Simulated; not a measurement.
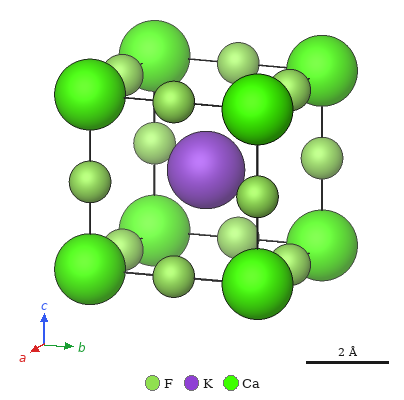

A spheres-only rendering, viewed slightly off an axis. The edges of the conventional unit cell are marked. Cell: a = 4.39 Å, b = 4.39 Å, c = 4.39 Å, α = 90.00°, β = 90.00°, γ = 90.00°.

Note that this is a generated cell, made by putting these elements into a known structure type (the compound may or may not exist in this form), and that it hasn't been relaxed. It went into a calculation with the program.

Caption:

The material is KCaF$_{3}$. Space group: Pm-3m (No. 221). Lattice: primitive cubic. Type of structure: cubic perovskite. The cell comprises 1 formula unit: 1 K, 1 Ca, 3 F. Each F atom is coordinated by four K and two Ca in a distorted octahedral arrangement (about 3.1 Å to K, 2.2 Å to Ca). Around each K lie twelve F in a cuboctahedral arrangement at about 3.1 Å. Ca bonds to six F in an octahedral arrangement at about 2.2 Å.

Level of theory and settings: DFT, PAW plane waves, r2SCAN, cutoff 500 eV, 6×6×6 k-mesh, Gaussian smearing of 0.029 eV, no spin polarisation.

Classify it as metallic or gapped, with the value.

An insulator at this level, with a gap of 7.24 eV on the k-mesh.

What are the atomic charges by Bader's partition?

K +0.91 e; Ca +1.65 e; F -0.85 e.

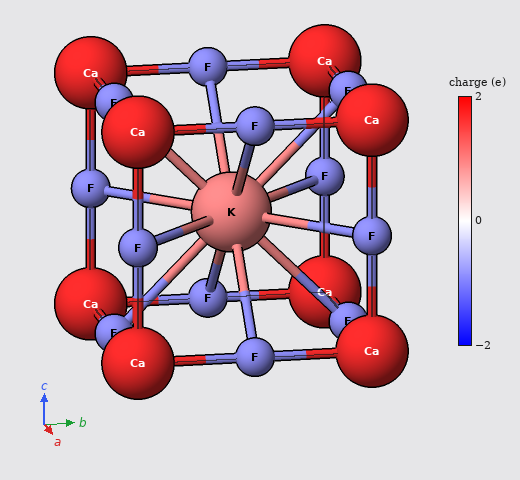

The atoms coloured by those charges. The run's cell of 5 atoms is drawn.

Can this geometry be taken as optimised?

No. All forces vanish to within 0.01 eV/Å. The pressure is 1.2 GPa, so the cell would expand.

Timing: the run behind this (5 atoms in its input) took 26 s of wall time on one thread (processor not recorded). The program was a development build.
